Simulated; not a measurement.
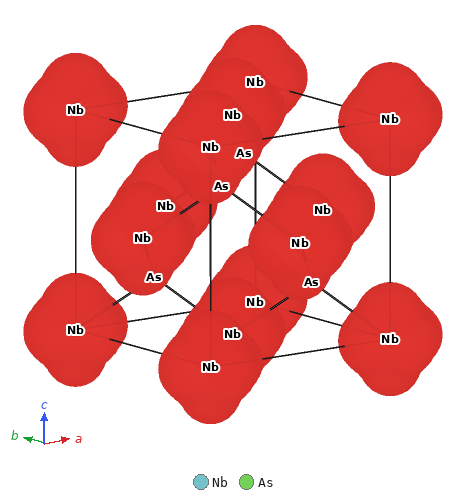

Figure 1: NbAs. Isosurface of the magnetisation density (up minus down) at +0.04 e/Å³ (red), seen at an oblique angle. Sticks mark near contacts.

Space group F-43m; started from the zinc blende prototype, which need not be the ambient phase; spin-polarised.

Theory: DFT r2SCAN, scalar-relativistic, plane waves, PAW.

Core electrons are frozen (PAW), and the valence fields are smoothed inside the atomic spheres.

```
CELL_PARAMETERS angstrom
5.85205 0.00000 0.00000
0.00000 0.00000 -5.85205
0.00000 5.85205 0.00000
ATOMIC_POSITIONS crystal
Nb 0.50000 0.50000 0.00000
Nb 0.00000 0.50000 0.50000
Nb 0.00000 0.00000 0.00000
Nb 0.50000 0.00000 0.50000
As 0.25000 0.75000 0.25000
As 0.75000 0.75000 0.75000
As 0.75000 0.25000 0.25000
As 0.25000 0.25000 0.75000
```

Question: Which atoms carry the moments, and with what signs?

Answer: The largest spin moments sit on Nb: +1.0 μB (×4) in one cell of 8 atoms, with smaller moments on other sites: As (up to −0.06 μB): parallel main moments, as they must be, since the calculation's own cell holds one magnetic site. The cell of the calculation (2 atoms) carries 1.4 μB of net spin moment.

Cost: the r2SCAN cell relaxation behind this (2 atoms in its input) took 1.7 min (wall time) on one thread of Intel Xeon Platinum 8375C (Ice Lake), with a peak memory of 0.69 GiB. The command was `dft run input.yaml --threads 1 --pin off --max-ram 2560MiB --backend cpu --events-out ev --progress --plain --runs-dir out`. The host was shared with other jobs. The program was a development build.
